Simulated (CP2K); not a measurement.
Run report: GeSe$_{2}$, single-point calculation

System: GeSe$_{2}$ (3 atoms in the cell).
Method: DFT, PBE, Gaussian and plane waves, basis SZV-MOLOPT-SR-GTH, GTH potentials (CP2K 2026.2).

The structure was built on a prototype by a generator. The geometry comes from this level: r2scan-rvv10.

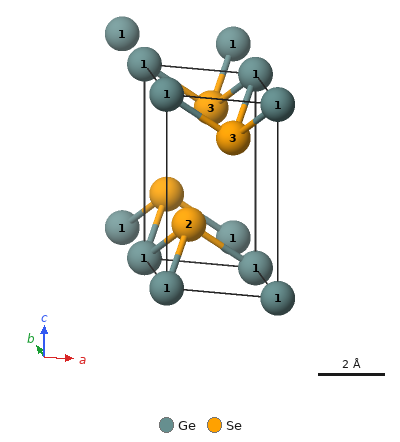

Figure 1. The structure (ball-and-stick view of the cell of the calculation, repeated 1 × 2 × 1, seen slightly off an axis; atoms are numbered from 1 in the order of the input). Near neighbours in the crystal (not all of them lie inside the picture): Ge has 6 Se at 2.56 Å; Se has 3 Ge at 2.56 Å.

**Input**
```
&GLOBAL
 PROJECT run
 RUN_TYPE ENERGY_FORCE
 PRINT_LEVEL LOW
&END GLOBAL
&FORCE_EVAL
 METHOD QS
 STRESS_TENSOR ANALYTICAL
 &DFT
  BASIS_SET_FILE_NAME BASIS_MOLOPT
  POTENTIAL_FILE_NAME GTH_POTENTIALS
  &QS
   EXTRAPOLATION USE_GUESS
  &END QS
  &MGRID
   CUTOFF 350
   REL_CUTOFF 50
  &END MGRID
  &XC
   &XC_FUNCTIONAL PBE
   &END XC_FUNCTIONAL
  &END XC
  &KPOINTS
   SCHEME MONKHORST-PACK 5 5 3
   SYMMETRY F
   FULL_GRID F
  &END KPOINTS
  &SCF
   ADDED_MOS 9
   EPS_SCF 1e-6
   MAX_SCF 80
   &DIAGONALIZATION
   &END DIAGONALIZATION
   &MIXING
    METHOD BROYDEN_MIXING
    ALPHA 0.3
   &END MIXING
   &SMEAR
    METHOD FERMI_DIRAC
    ELECTRONIC_TEMPERATURE [K] 232
   &END SMEAR
   &PRINT
    &ITERATION_INFO
    &END ITERATION_INFO
   &END PRINT
  &END SCF
  &PRINT
   &BAND_STRUCTURE
    FILE_NAME bands.bs
    ADDED_MOS 6
    &KPOINT_SET
     UNITS B_VECTOR
     SPECIAL_POINT 0.00000000 0.00000000 0.00000000
     NPOINTS 0
    &END KPOINT_SET
    &KPOINT_SET
     UNITS B_VECTOR
     SPECIAL_POINT 0.50000000 0.00000000 0.00000000
     NPOINTS 0
    &END KPOINT_SET
    &KPOINT_SET
     UNITS B_VECTOR
     SPECIAL_POINT 0.33333333 0.33333333 0.00000000
     NPOINTS 0
    &END KPOINT_SET
    &KPOINT_SET
     UNITS B_VECTOR
     SPECIAL_POINT 0.00000000 0.00000000 0.50000000
     NPOINTS 0
    &END KPOINT_SET
    &KPOINT_SET
     UNITS B_VECTOR
     SPECIAL_POINT 0.50000000 0.00000000 0.50000000
     NPOINTS 0
    &END KPOINT_SET
    &KPOINT_SET
     UNITS B_VECTOR
     SPECIAL_POINT 0.33333333 0.33333333 0.50000000
     NPOINTS 0
    &END KPOINT_SET
    &KPOINT_SET
     UNITS B_VECTOR
     SPECIAL_POINT 0.15000000 0.00000000 0.00000000
     NPOINTS 0
    &END KPOINT_SET
    &KPOINT_SET
     UNITS B_VECTOR
     SPECIAL_POINT 0.50000000 0.00000000 0.35000000
     NPOINTS 0
    &END KPOINT_SET
   &END BAND_STRUCTURE
  &END PRINT
 &END DFT
 &SUBSYS
  &CELL
   A 3.59831868 0.00000000 0.00000000
   B -1.79915934 3.11623539 0.00000000
   C 0.00000000 0.00000000 6.14615654
  &END CELL
  &COORD
   SCALED
   Ge -0.00000000 -0.00000000 0.00000000
   Se 0.33333333 0.66666667 0.24237906
   Se 0.66666667 0.33333333 0.75762094
  &END COORD
  &KIND Ge
   BASIS_SET SZV-MOLOPT-SR-GTH
   POTENTIAL GTH-PBE
  &END KIND
  &KIND Se
   BASIS_SET SZV-MOLOPT-SR-GTH
   POTENTIAL GTH-PBE
  &END KIND
 &END SUBSYS
 &PRINT
  &STRESS_TENSOR
  &END STRESS_TENSOR
  &FORCES
  &END FORCES
 &END PRINT
&END FORCE_EVAL
```

Command:
```bash
cp2k.psmp -i run.inp
```

**Log**
```
qlssqg

 CP2K| version string:                                       CP2K version 2026.2
 CP2K|            -lib tblite libvori libbqb
 CP2K| Input file name                                                   run.inp

 GLOBAL| Force Environment number                                              1
 GLOBAL| Cholesky decomposition library                                ScaLAPACK
 GLOBAL| Direct generalized diagonalization requested                          F
 GLOBAL| Matrix multiplication library                                 ScaLAPACK

 GENERATE|  Preliminary Number of Bonds generated:                             0
 GENERATE|  Achieved consistency in connectivity generation.

 *******************************************************************************
 *******************************************************************************
 **                                                                           **
 **     #####                         ##              ##                      **
 **    ##   ##            ##          ##              ##                      **
 **   ##     ##                       ##            ######                    **
 **   ##     ##  ##   ##  ##   #####  ##  ##   ####   ##    #####    #####    **
 **   ##     ##  ##   ##  ##  ##      ## ##   ##      ##   ##   ##  ##   ##   **
 **   ##  ## ##  ##   ##  ##  ##      ####     ###    ##   ######   ######    **
 **    ##  ###   ##   ##  ##  ##      ## ##      ##   ##   ##       ##        **
 **     #######   #####   ##   #####  ##  ##  ####    ##    #####   ##        **
 **           ##                                                    ##        **
 **                                                                           **
 **                                                ... make the atoms dance   **
 **                                                                           **
 **                      J. Chem. Phys. 152, 194103 (2020)                    **
 **                                                                           **
 *******************************************************************************

 *** available. The full set of unoccupied MOs will be used. Use           ***
 *** 'ADDED_MOS -1' to always use all available MOs and to get rid of this ***
 *** warning.                                                              ***

 TOTAL NUMBERS AND MAXIMUM NUMBERS

  Total number of            - Atomic kinds:                                   2
                             - Atoms:                                          3
                             - Shell sets:                                     3
                             - Shells:                                         6
                             - Primitive Cartesian functions:                 12
                             - Cartesian basis functions:                     12
                             - Spherical basis functions:                     12

  Maximum angular momentum of the orbital basis functions:                     1

 SCF PARAMETERS         Density guess:                                    ATOMIC
                        --------------------------------------------------------
                        max_scf:                                              80
                        max_scf_history:                                       0
                        max_diis:                                              4
                        --------------------------------------------------------
                        eps_scf:                                        1.00E-06
                        eps_scf_history:                                0.00E+00
                        eps_diis:                                       1.00E-01
                        eps_eigval:                                     1.00E-05
                        --------------------------------------------------------
                        level_shift [a.u.]:                             0.000000
                        added MOs                                         4    0
                        --------------------------------------------------------
                        Mixing method:                            BROYDEN_MIXING
                                                charge density mixing in g-space
                        --------------------------------------------------------
                        Smear method:                                FERMI_DIRAC
                        Electronic temperature [K]:                        232.0
                        Electronic temperature [a.u.]:                  7.35E-04
                        Accuracy threshold:                             1.00E-10
                        --------------------------------------------------------
                        No outer SCF

 Extrapolation method: initial_guess

 Number of electrons:                                                         16
 Number of occupied orbitals:                                                  8
 Number of molecular orbitals:                                                12

 Number of orbital functions:                                                 12
 Number of independent orbital functions:                                     12

 SCF WAVEFUNCTION OPTIMIZATION

  ------------------------------------------------------------------------------
     1 NoMix/Diag. 0.30E+00    0.1     1.11866450       -22.6627596141 -2.27E+01
     2 Broy./Diag. 0.30E+00    0.1     0.26466037       -22.6373553871  2.54E-02
     3 Broy./Diag. 0.30E+00    0.1     0.20459045       -22.7494015271 -1.12E-01
     4 Broy./Diag. 0.30E+00    0.1     0.02342328       -22.7393979852  1.00E-02
     5 Broy./Diag. 0.30E+00    0.1     0.02245973       -22.6987871071  4.06E-02
     6 Broy./Diag. 0.30E+00    0.1     0.00359282       -22.6996384835 -8.51E-04
     7 Broy./Diag. 0.30E+00    0.1     0.00265807       -22.6963319389  3.31E-03
     8 Broy./Diag. 0.30E+00    0.1     0.00005145       -22.6966771088 -3.45E-04
     9 Broy./Diag. 0.30E+00    0.1     0.00001767       -22.6966623663  1.47E-05
    10 Broy./Diag. 0.30E+00    0.1     0.00000035       -22.6966447814  1.76E-05

  *** SCF run converged in    10 steps ***

  Electronic density on regular grids:        -15.9999999989        0.0000000011
  Core density on regular grids:               15.9999999965       -0.0000000035
  Total charge density on r-space grids:       -0.0000000024
  Total charge density g-space grids:          -0.0000000024

  Overlap energy of the core charge distribution:               0.00000000233244
  Self energy of the core charge distribution:                -48.18351127466677
  Core Hamiltonian energy:                                     11.61583087332309
  Hartree energy:                                              19.30017298570970
  Exchange-correlation energy:                                 -5.42913736807549
  Electronic entropic energy:                                  -0.00000000006428
  Fermi energy:                                                 0.18718245142929

  Total energy:                                               -22.69664478144130
  Total energy (extrapolated to T->0):                        -22.69664478140917

 KPOINTS| Band Structure Calculation
 KPOINTS| Number of k-point sets                                               8
 KPOINTS| Number of added MOs/bands                                            6
 KPOINTS| Number of k-points in set    1                                       1
 KPOINTS| In units of b-vector [2pi/Bohr]
 KPOINTS| Special point     1 not specifi     0.000000     0.000000     0.000000
 KPOINTS| Time for k-point line                                            0.001
 KPOINTS| Number of k-points in set    2                                       1
 KPOINTS| In units of b-vector [2pi/Bohr]
 KPOINTS| Special point     1 not specifi     0.500000     0.000000     0.000000
 KPOINTS| Time for k-point line                                            0.001
 KPOINTS| Number of k-points in set    3                                       1
 KPOINTS| In units of b-vector [2pi/Bohr]
 KPOINTS| Special point     1 not specifi     0.333333     0.333333     0.000000
 KPOINTS| Time for k-point line                                            0.001
 KPOINTS| Number of k-points in set    4                                       1
 KPOINTS| In units of b-vector [2pi/Bohr]
 KPOINTS| Special point     1 not specifi     0.000000     0.000000     0.500000
 KPOINTS| Time for k-point line                                            0.001
 KPOINTS| Number of k-points in set    5                                       1
 KPOINTS| In units of b-vector [2pi/Bohr]
 KPOINTS| Special point     1 not specifi     0.500000     0.000000     0.500000
 KPOINTS| Time for k-point line                                            0.001
 KPOINTS| Number of k-points in set    6                                       1
 KPOINTS| In units of b-vector [2pi/Bohr]
 KPOINTS| Special point     1 not specifi     0.333333     0.333333     0.500000
 KPOINTS| Time for k-point line                                            0.001
 KPOINTS| Number of k-points in set    7                                       1
 KPOINTS| In units of b-vector [2pi/Bohr]
 KPOINTS| Special point     1 not specifi     0.150000     0.000000     0.000000
 KPOINTS| Time for k-point line                                            0.001
 KPOINTS| Number of k-points in set    8                                       1
 KPOINTS| In units of b-vector [2pi/Bohr]
 KPOINTS| Special point     1 not specifi     0.500000     0.000000     0.350000
 KPOINTS| Time for k-point line                                            0.001

 ENERGY| Total FORCE_EVAL ( QS ) energy [hartree]            -22.696632439150306

 FORCES| Atomic forces [hartree/bohr]
 FORCES|   Atom     x               y               z               |f|
 FORCES|      1  6.02944247E-16  3.39360232E-07  6.02468181E-08   3.44666573E-07
 FORCES|      2  1.59630949E-09 -2.32157794E-07  1.44393762E-02   1.44393762E-02
 FORCES|      3 -1.59631273E-09 -1.07195338E-07 -1.44394364E-02   1.44394364E-02
 FORCES| Sum    -2.64202495E-15  7.10037800E-12  1.20393279E-13
 FORCES| Total atomic force                                       7.10139911E-12

 STRESS| Analytical stress tensor [bar]
 STRESS|                        x                   y                   z
 STRESS|      x        1.25273939035E+05  -2.42229060534E-02   1.01835256746E-02
 STRESS|      y       -2.42229060534E-02   1.25277550533E+05  -2.16917642385E-01
 STRESS|      z        1.01835256746E-02  -2.16917642385E-01   7.87317614941E+04
 STRESS| 1/3 Trace                                             1.09761083687E+05
 STRESS| Determinant                                           1.23561722761E+15

 STRESS| Eigenvectors and eigenvalues of the analytical stress tensor [bar]
 STRESS|                        1                   2                   3
 STRESS| Eigenvalues   7.87317614931E+04   1.25273938873E+05   1.25277550696E+05
 STRESS|      x          -0.000000218800      0.999977509755     -0.006706711859
 STRESS|      y           0.000004660306      0.006706711860      0.999977509744
 STRESS|      z           0.999999999989      0.000000187539     -0.000004661669
```

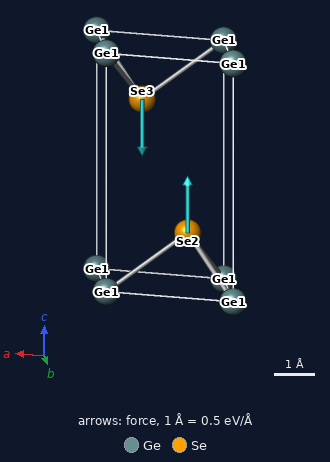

Figure 2. Forces on the atoms as teal arrows (ball-and-stick view of the cell of the calculation, seen at an oblique angle; atoms are numbered from 1 in the order of the input). The largest act on Se2, Se3 (0.74 eV/Å). The geometry is not a stationary point of this energy.

**Summary**

| quantity | value |
| --- | --- |
| outcome | converged |
| space group (tolerance 0.01 Å) | P-3m1 (164) |
| electrons treated | 16 |
| free energy | −617.6068 eV |
| band gap | 0.57 eV |
| pressure | 10.98 GPa |
| largest force (length of the vector) | 0.743 eV/Å |
| hardware | 2 threads of Arm Neoverse V2, 24 GiB of memory available, shared host |
| wall time | 1.9 s (CPU time 3.2 s) |
| peak memory | 0.22 GiB |

**Remarks**

The cell is under a pressure of 11.0 GPa at this level, so it is not at its volume of zero pressure.
